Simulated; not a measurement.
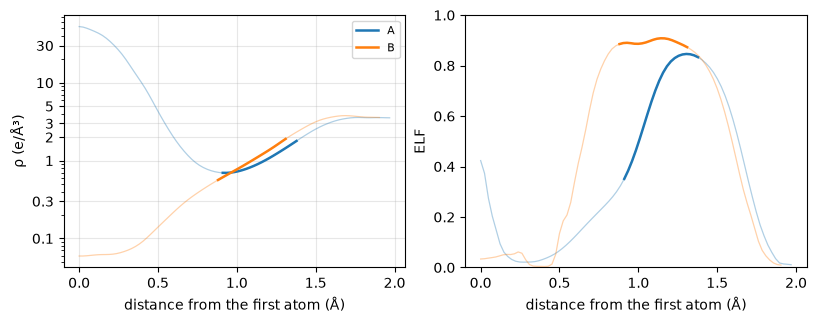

AlGa3N4. Valence pseudo-density and electron localisation function along straight lines between neighbouring atoms. Thin, pale parts lie inside the atomic spheres.

Space group I-42m; started from the ordered alloy on zincblende lattice prototype, which need not be the ambient phase.

Computed with DFT, PBE, plane waves, PAW.

Core electrons are frozen (PAW), and the valence fields are smoothed inside the atomic spheres.

### Which curve belongs to which contact (Al–N and Ga–N)? The first atom named is at distance zero.

Curve A: Ga–N (1.97 Å): ρ is about 0.71 e/Å³ halfway; the ELF peaks at about 0.85 in the valence shell of N, 0.7 Å from its nucleus, and is about 0.45 at the midpoint. Curve B: Al–N (1.90 Å): the density is about 0.68 e/Å³ at the midpoint; the ELF peaks at about 0.90 between the atoms; a shared but strongly polarised pair.

Cost: the PBE relaxation behind this (8 atoms in its input) took 21 s of wall time on 4 threads of AMD EPYC 9R45 (Zen 5), with a peak memory of 0.59 GiB. The host was shared with other jobs. The program was a development build.
